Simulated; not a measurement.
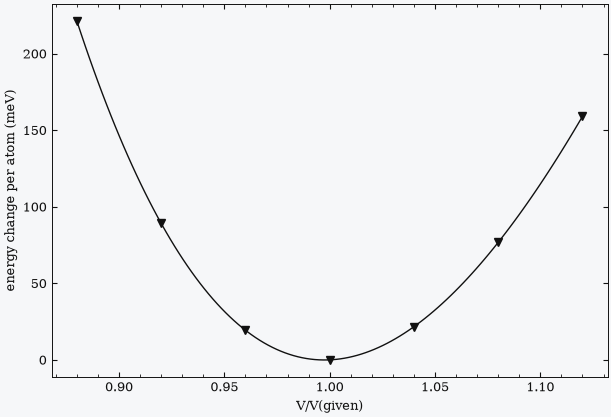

The picture above shows the energy change per atom against V/V(given).

How it was computed, with an electronic-structure code: plane-wave DFT, scalar-relativistic PAW made under PBE with cores redone for the functional, no dispersion; the given relaxed cell is scaled uniformly, energy at zero smearing counts from the unscaled cell, pressure at the given Fermi-Dirac smearing is positive in compression. Level: LDA, no spin polarisation.

For which of these solids was it computed?
A. Cd, Im-3m (No. 229), 20.3 Å³/atom
B. W, Pm-3m (No. 221), 17.4 Å³/atom
C. K, Fm-3m (No. 225), 64.7 Å³/atom

Answer. B, W: energy change per atom from 0 meV to 221 meV, V0 17.39 Å³/atom, B0 237 GPa. The others give: Cd, energy change per atom from 0.00 meV to 73.95 meV, V0 20.27 Å³/atom, B0 63.1 GPa; K, energy change per atom from 0.00 meV to 14.47 meV, V0 64.35 Å³/atom, B0 4.48 GPa.

Run times: 21 timed runs behind this needed 0.53 to 1.5 s of wall time each (median 0.98 s), on 2 threads of various AMD EPYC, Arm Neoverse and Intel Xeon processors. The hosts were shared with other jobs. The program was a development build.
